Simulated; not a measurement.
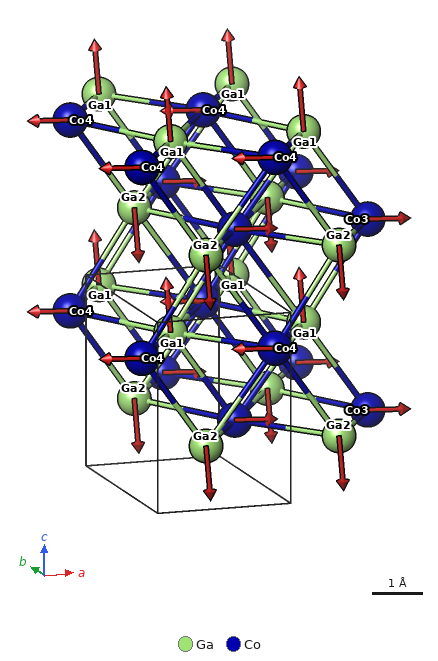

A relaxation of crystalline GaCo (a generated structure, set up in P2_1/m) (coarse preliminary run). The starting structure is drawn; red arrows show the displacements (the part carried along by the change of the cell is left out), magnified 20 times.

Style: ball-and-stick. Shown: the cell of the calculation, repeated 2 × 2 × 2 with one cell outlined, slightly off an axis.

These are results of DFT PBE, scalar-relativistic, plane waves, PAW, not measurements.

Input
```yaml
crystal:
  lattice:
    - [2.8880273284, 0.0, 0.0]
    - [0.0, 4.0672967944, 0.0]
    - [-0.0816244554, 0.0, 3.9987145116]
  atoms:
    - { symbol: Ga, position: [0.5019763381, 0.75, 0.7354967362] }
    - { symbol: Ga, position: [0.4980236619, 0.25, 0.2645032638] }
    - { symbol: Co, position: [0.9834299333, 0.75, 0.2506730137] }
    - { symbol: Co, position: [0.0165700667, 0.25, 0.7493269863] }
basis:
  ecutwfc: 420
kpoints:
  mp_grid: { grid: [6, 4, 4] }
hamiltonian:
  xc: pbe
scf:
  occupations: { method: gaussian, width: 0.1 }
  lower_state_search: "off"
output:
  forces: true
  stress: true
  eigenvalues: true
relax:
  adjacent_minimum: "off"
  f_tol: 0.04
  max_steps: 70
  cell: { stress_tol: 0.4 }
```

Run as
```bash
dft run input.yaml --threads 1 --pin off --max-ram 2560MiB --backend cpu --events-out ev --progress --plain --runs-dir out
```

**What did the optimiser do to the structure, and how much energy did it gain?**

After 3 accepted moves (4 points after the start) the energy has fallen by 81.9 meV per cell of the calculation. Largest force component: 0.7 eV/Å at the start, 0.0011 eV/Å at the end. The pressure goes from 4.39 to −0.05 GPa. At 1 point the geometry stayed and the basis and grid were re-selected for the new cell (energy shift of 0.8 meV per cell of the calculation at most each time). The largest moves relative to the cell, 0.059 Å, are those of Ga1 and Ga2. Ga1 goes along +c. Largest moves by element: Ga 0.059 Å, Co 0.048 Å. Cell: a 2.888 → 2.885 Å (−0.1 %), b 4.067 → 4.075 Å (+0.2 %), c 4.000 → 4.075 Å (+1.9 %), β 91.2° → 90.0°. Volume +2.0 %. Among the contacts that change: Ga1–Co3 2.409 → 2.496 Å, Ga1–Co3 (another image) 2.572 → 2.496 Å, Ga1–Co3 (another image) 2.462 → 2.496 Å, Ga1–Co4 2.471 → 2.496 Å. The space group (tolerance 0.01 Å) goes from P2_1/m (No. 11) to Pm-3m (No. 221). The run took 19 s on 1 thread of Arm Neoverse V2 (shared host), peak memory 0.37 GiB.

Limits of the set-up: the k-point mesh may be coarse for a cell with partly filled bands.
